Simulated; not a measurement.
Read the following structure.

```cif
data_structure
_symmetry_space_group_name_H-M 'P 1'
_symmetry_Int_Tables_number 1
_cell_length_a 3.7229
_cell_length_b 3.7800
_cell_length_c 6.8214
_cell_angle_alpha 90.000
_cell_angle_beta 90.000
_cell_angle_gamma 119.501
_cell_volume 83.55
loop_
_atom_site_label
_atom_site_type_symbol
_atom_site_fract_x
_atom_site_fract_y
_atom_site_fract_z
_atom_site_occupancy
Zr1 Zr 0.00000 0.00000 0.00000 1
Se1 Se 0.33333 0.66667 0.23203 1
Se2 Se 0.66667 0.33333 0.76797 1
```

Before looking at a picture, describe the arrangement of atoms.

Answer. The compound is ZrSe₂. Strictly the space group is C2/m (No. 12, within 0.01 Å). It is a distorted form of a primitive hexagonal structure, space group P-3m1 (No. 164) within 0.25 Å: cadmium iodide (CdI₂, 1T) type. The cell comprises 1 formula unit: 1 Zr, 2 Se. The polyhedra are ZrSe6 octahedra; they share edges. Each Zr has six Se in an octahedral arrangement at 2.68 to 2.70 Å. The Se atoms are each bonded to three Zr in a trigonal pyramidal arrangement at 2.68 to 2.70 Å. Some metal-metal contacts may not be counted. The contacts within bonding distance build ZrSe2 layers parallel to (001).

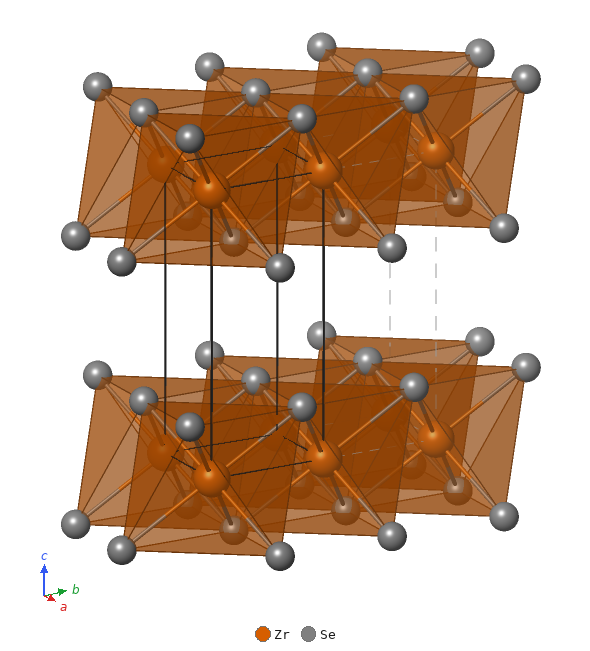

The image is a polyhedral drawing of a crystal, viewed slightly off an axis. The solid frame is a single unit cell within a 1×2×1 block. Some atoms of the next cells are drawn as well.

The model was built from a structure type known for this compound. The cell was then strained or its atoms displaced on purpose. It was run through an electronic-structure code as a DFT input.

Time and hardware: the PBE single point behind this (3 atoms in its input) took 9.7 s of wall time on 2 threads of Arm Neoverse V1, with a peak memory of 0.56 GiB. Command: `dft run input.yaml --threads 2 --pin off --max-ram 2662MiB --backend cpu --events-out ev --progress --plain --runs-dir out`. The host was shared, so the time is rough. The program was a development build.
